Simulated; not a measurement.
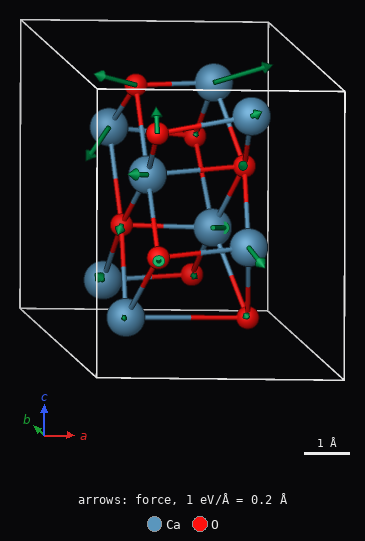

Starting geometry of crystalline CaO (built on the TlCl-63 type type) with the computed forces as green arrows. The picture is a ball-and-stick view of the cell of the calculation, reduced to other axes, seen slightly off an axis. Lengths and directions refer to the drawn axes.

Case: shaken.

Method: DFT, PBEsol, plane waves, PAW.

Input
```yaml
crystal:
  lattice:
    - [1.5842926042, -5.3813179924, -0.0170494382]
    - [3.4314864255, 10.8408531552, 0.0633090468]
    - [0.0304569846, 0.0302173659, 6.7601933254]
  atoms:
    - { symbol: Ca, position: [0.3445763696, 0.324760226, 0.3725359167] }
    - { symbol: Ca, position: [0.6561111376, 0.1650888093, 0.1284673449] }
    - { symbol: O, position: [0.8458254659, 0.052750109, 0.1646755826] }
    - { symbol: O, position: [0.1540386214, 0.4429610348, 0.3669349335] }
    - { symbol: Ca, position: [0.3969343358, 0.3044317029, 0.862672827] }
    - { symbol: Ca, position: [0.7131774588, 0.1928548543, 0.5897043683] }
    - { symbol: O, position: [0.818284103, 0.0394722664, 0.5918550407] }
    - { symbol: O, position: [0.0973811544, 0.4181691919, 0.8859941143] }
    - { symbol: Ca, position: [0.2837259112, 0.7878460766, 0.3186608952] }
    - { symbol: Ca, position: [0.6273937034, 0.6495497517, 0.1279620111] }
    - { symbol: O, position: [0.8117816648, 0.5723725904, 0.1209025342] }
    - { symbol: O, position: [0.1511309061, 0.9145037701, 0.3769727088] }
    - { symbol: Ca, position: [0.3991527795, 0.842579078, 0.8617639028] }
    - { symbol: Ca, position: [0.5660095058, 0.6112928259, 0.6214581904] }
    - { symbol: O, position: [0.8495827329, 0.5614286534, 0.6031984284] }
    - { symbol: O, position: [0.1914740441, 0.9318507246, 0.8602031357] }
kpoints:
  mp_grid: { grid: [6, 4, 4] }
hamiltonian:
  xc: pbesol
scf:
  occupations: { method: fermi_dirac, width: 0.05 }
relax:
  f_tol: 0.01
  cell: {}
  max_steps: 120
```

Q: What follows when this structure is relaxed?

A: It isn't relaxed: the largest force vector, on Ca10, is 7.51 eV/Å. The final displacements follow the starting forces only in part (cosine between the two patterns 0.53). The atom that moves furthest relative to the cell is Ca9 (0.66 Å along [−2 3 −2]). By element the largest moves are Ca 0.66 Å, O 0.55 Å. Cell: a 5.610 → 4.767 Å (−15.0 %), b 6.601 → 6.742 Å (+2.1 %), c 6.760 → 6.742 Å (−0.3 %), α 90.5° → 90.0°, β 90.3° → 90.0°, γ 105.7° → 90.0°. Volume −10.1 %. Among the contacts that change: Ca6–Ca9 5.256 → 3.371 Å, Ca6–Ca13 4.988 → 3.371 Å, Ca2–Ca9 4.954 → 3.371 Å, Ca1–Ca10 4.908 → 3.371 Å. New near contacts form: Ca10–O11 (3.88 → 2.38 Å), Ca13–O16 (3.65 → 2.38 Å), Ca14–O15 (3.56 → 2.38 Å), Ca1–O4 (3.51 → 2.38 Å). Among the angles between lasting bonds that change: Ca5–O8–Ca10 121.0° → 90.0°, Ca5–O8–Ca5 150.4° → 180.0°, O8–Ca5–O8 150.4° → 180.0°. The space group (tolerance 0.01 Å) goes from P1 (No. 1) to Fm-3m (No. 225). The energy falls by 543 meV per atom in 10 accepted moves (13 points after the start). The largest force component goes from 7.3 to 0.00012 eV/Å. The pressure goes from 6.08 to 0.00 GPa. The SCF was repeated 3 times at an unchanged geometry on a basis and grid sized afresh for the cell, which shifted the energy by 6.0 meV per atom at most.

The PBEsol relaxation behind this (16 atoms in its input) took 7.9 min of wall time on one NVIDIA H100 GPU, with 2 threads of AMD EPYC 7R13 (Zen 3). The host was shared, and the program was a development build.
